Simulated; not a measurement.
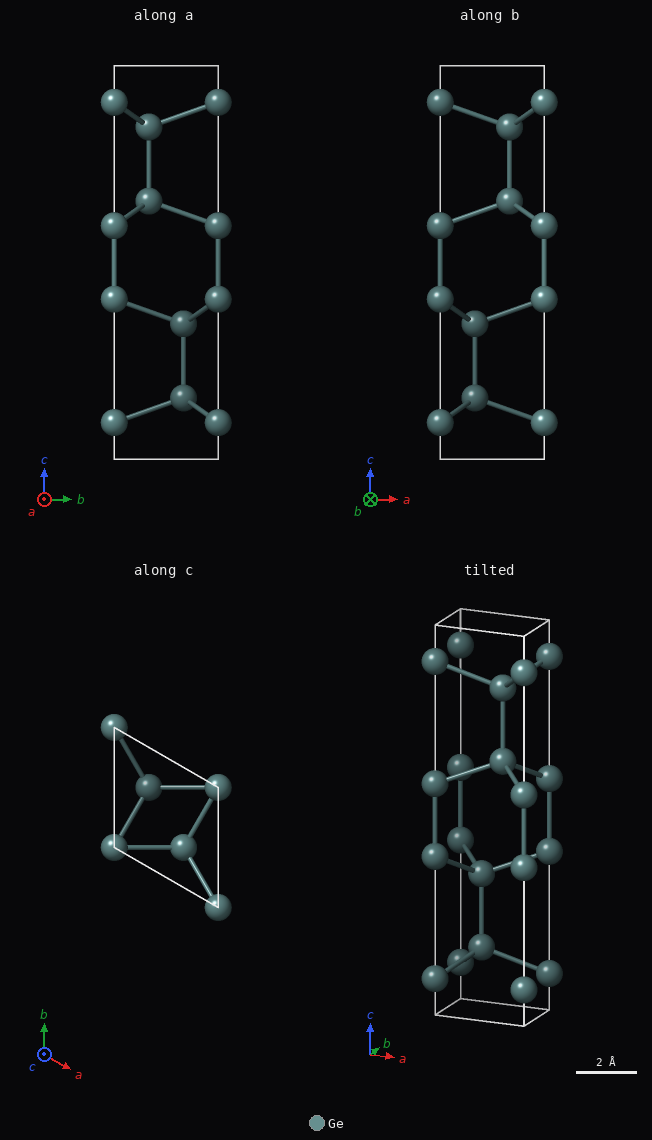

The image is a ball-and-stick drawing of a crystal, viewed along the a axis, along the b axis, along the c axis and slightly off an axis. Thin lines show the conventional unit cell, with boundary atoms drawn in all their periodic places.

Lattice parameters: a = 4.0046 Å, b = 4.0046 Å, c = 13.1336 Å, α = 90.000°, β = 90.000°, γ = 120.000°.

Give the structure in the form of a CIF with its space group and independent sites, with free fractional coordinates to two decimals.

Answer.
```cif
data_structure
_symmetry_space_group_name_H-M 'P 63/m m c'
_symmetry_Int_Tables_number 194
_cell_length_a 4.0046
_cell_length_b 4.0046
_cell_length_c 13.1336
_cell_angle_alpha 90.000
_cell_angle_beta 90.000
_cell_angle_gamma 120.000
_cell_volume 182.40
loop_
_atom_site_label
_atom_site_type_symbol
_atom_site_symmetry_multiplicity
_atom_site_Wyckoff_symbol
_atom_site_fract_x
_atom_site_fract_y
_atom_site_fract_z
_atom_site_occupancy
Ge1 Ge 4 e 0.00 0.00 0.91 1
Ge2 Ge 4 f 0.3333 0.6667 0.16 1
```

Starting structure: a structure type filled with this element by a generator (whether the element takes this form wasn't checked). Earlier steps of the study may have refined or changed the cell and positions. It was run through an electronic-structure code as a DFT input.

Cost: the PBE0 single point behind this (8 atoms in its input) needed 2.6 min of wall time on 4 threads of Intel Xeon Platinum 8581C (Emerald Rapids), with a peak memory of 3.7 GiB. The command was `dft run input.yaml --threads 4 --pin off --max-ram 7372MiB --backend cpu --events-out ev --progress --plain --runs-dir out`. The host was shared, and the program was a development build.
